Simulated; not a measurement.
## Electronic structure of AlGaP₂ in real space

```cif
data_structure
_symmetry_space_group_name_H-M 'P 1'
_symmetry_Int_Tables_number 1
_cell_length_a 5.4654
_cell_length_b 5.4654
_cell_length_c 10.9346
_cell_angle_alpha 90.000
_cell_angle_beta 90.000
_cell_angle_gamma 90.000
_cell_volume 326.62
loop_
_atom_site_label
_atom_site_type_symbol
_atom_site_fract_x
_atom_site_fract_y
_atom_site_fract_z
_atom_site_occupancy
Al1 Al 0.00000 0.00000 0.00000 1
Al2 Al 0.50000 0.50000 0.50000 1
P1 P 0.25038 0.25000 0.12500 1
P2 P 0.75038 0.75000 0.62500 1
Al3 Al 0.00000 0.50000 0.25000 1
Al4 Al 0.50000 0.00000 0.75000 1
P3 P 0.25000 0.75038 0.37500 1
P4 P 0.75000 0.25038 0.87500 1
Ga1 Ga 0.00000 0.00000 0.50000 1
Ga2 Ga 0.50000 0.50000 0.00000 1
P5 P 0.24962 0.25000 0.62500 1
P6 P 0.74962 0.75000 0.12500 1
Ga3 Ga 0.50000 0.00000 0.25000 1
Ga4 Ga 0.00000 0.50000 0.75000 1
P7 P 0.75000 0.24962 0.37500 1
P8 P 0.25000 0.74962 0.87500 1
```

Space group I-42d; started from the ordered alloy on zincblende lattice prototype, which need not be the ambient phase.

The calculation used an electronic-structure code, DFT, r2SCAN, plane waves, PAW.

In a PAW calculation such maps are meaningful between the atoms, not at the nuclei.

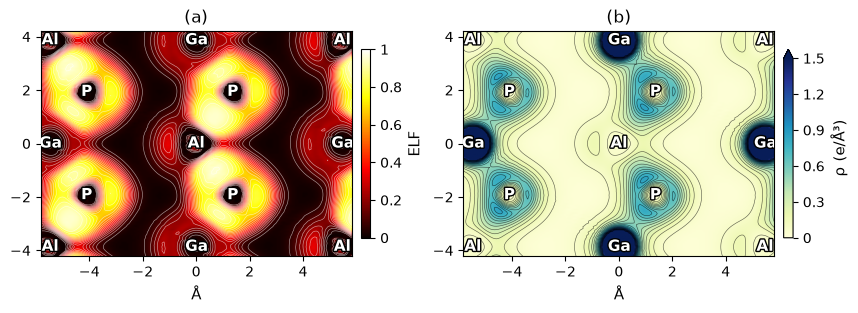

Figure 1. (a) electron localisation function; (b) valence electron density on the (11̄0) plane of the conventional cell.

Q: Describe what can be read from this map.

A:
- The section cuts through Al, P and Ga sites.
- Ga–P (2.37 Å): ρ is about 0.55 e/Å³ halfway; the ELF peaks at about 0.90 between the atoms; localised, covalent bonding.
- Al–P (2.37 Å): the density is about 0.53 e/Å³ at the midpoint; the ELF peaks at about 0.95 between the atoms; a shared electron pair.
- Between the atoms the lowest density in this plane is 0.02 e/Å³.

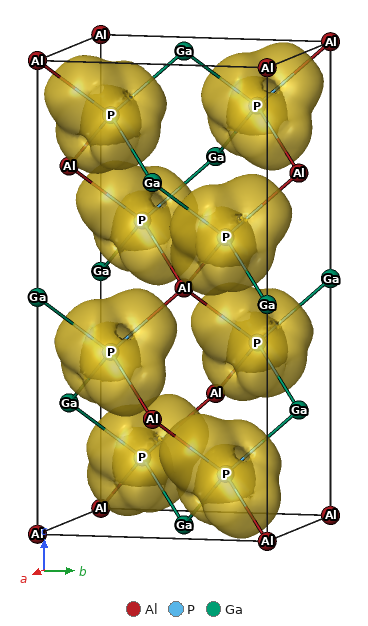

Figure 2. Isosurface of the ELF at 0.7 (yellow), seen slightly off an axis. Core shells and regions of very low density are left out. Sticks mark near contacts.

Q: Describe the localisation domains.

A: The surface consists of eight regions on P in which the atom's valence shell and bonds are merged, counted in one cell of 16 atoms. Any copies at cell faces, edges or corners count once.

Q: Metal or insulator at this level of theory?

A: It is gapped, with a Kohn–Sham gap of 1.9 eV on the k-point mesh (the band edges may lie off the mesh, which would make the gap smaller).

The r2SCAN single point behind this (8 atoms in its input) needed 13 s of wall time on 4 threads of Arm Neoverse V1, with a peak memory of 0.95 GiB. Command: `dft run input.yaml --threads 4 --pin off --max-ram 6451MiB --backend cpu --events-out ev --progress --plain --runs-dir out`. The host was shared, so the time is rough. The program was a development build.
